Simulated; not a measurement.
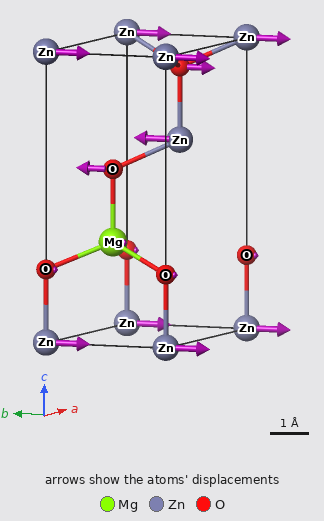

The lowest optical mode of crystalline MgZn$_{2}$O$_{3}$ (a generated structure), space group P3m1 (No. 156), at the zone centre. The purple arrows are the displacements of the atoms (eigenvector over the root of the mass), of arbitrary overall length and sign. Style: ball-and-stick. Shown: the cell of the calculation, from a free direction.

All numbers below come from DFT PBE, scalar-relativistic, plane waves, PAW.

The input:
```yaml
crystal:
  lattice:
    - [3.2676649633, -2.89e-08, 0.0]
    - [-1.6338324566, 2.8298808837, 0.0]
    - [0.0, 0.0, 7.9647436933]
  atoms:
    - { symbol: Mg, position: [0.3333333333, 0.6666666667, 0.3304374696] }
    - { symbol: Zn, position: [0.0, 0.0, 0.0018500494] }
    - { symbol: Zn, position: [0.6666666667, 0.3333333333, 0.6666269976] }
    - { symbol: O, position: [0.0, 0.0, 0.252736108] }
    - { symbol: O, position: [0.6666666667, 0.3333333333, 0.9174382242] }
    - { symbol: O, position: [0.3333333333, 0.6666666667, 0.5809111512] }
basis:
  ecutwfc: 420
kpoints:
  mp_grid: { grid: [12, 12, 4] }
hamiltonian:
  xc: pbe
scf:
  occupations: { method: fixed }
output:
  eigenvalues: true
phonons:
  method: dfpt
  dielectric: true
  rigid_motions: translations
  eigenvectors: true
  qmesh: [3, 3, 1]
  temperatures: { t_max: 1000, t_step: 100 }
  qpath:
    path:
      - [[0.0, 0.0, 0.0], [0.5, 0.0, 0.0], [0.33333333, 0.33333333, 0.0], [0.0, 0.0, 0.0], [0.0, 0.0, 0.5], [0.5, 0.0, 0.5], [0.33333333, 0.33333333, 0.5], [0.0, 0.0, 0.5]]
      - [[0.5, 0.0, 0.5], [0.5, 0.0, 0.0]]
      - [[0.33333333, 0.33333333, 0.5], [0.33333333, 0.33333333, 0.0]]
    npoints: 8
```

Launched with:
```bash
dft run input.yaml --threads 4 --pin off --max-ram 8192MiB --backend cpu --events-out ev --progress --plain --runs-dir out
```

Frequencies are those without the non-analytic (LO–TO) term.

Q: Is this crystal at a minimum with respect to the drawn distortion?

A: Yes: this softest mode has a real frequency, and so have all others here. That speaks for this wave vector alone: the rest of the zone isn't judged here. This is the E mode (doubly degenerate; one member of the set is drawn) at 79 cm⁻¹, the lowest optical level, infrared- and Raman-active by symmetry. The Zn (1c) and O (1b) sublattices move against the Zn (1a) and O (1c) and O (1a) and Mg sublattices, along b; it mainly bends the Mg–O, O–Zn bonds; the kinetic energy is shared as Zn 86 %, O 14 %.

The PBE phonon run behind this took 13 min of wall time on 4 threads of Arm Neoverse V2, with a peak memory of 2.7 GiB. The host was shared, and the program was a development build.
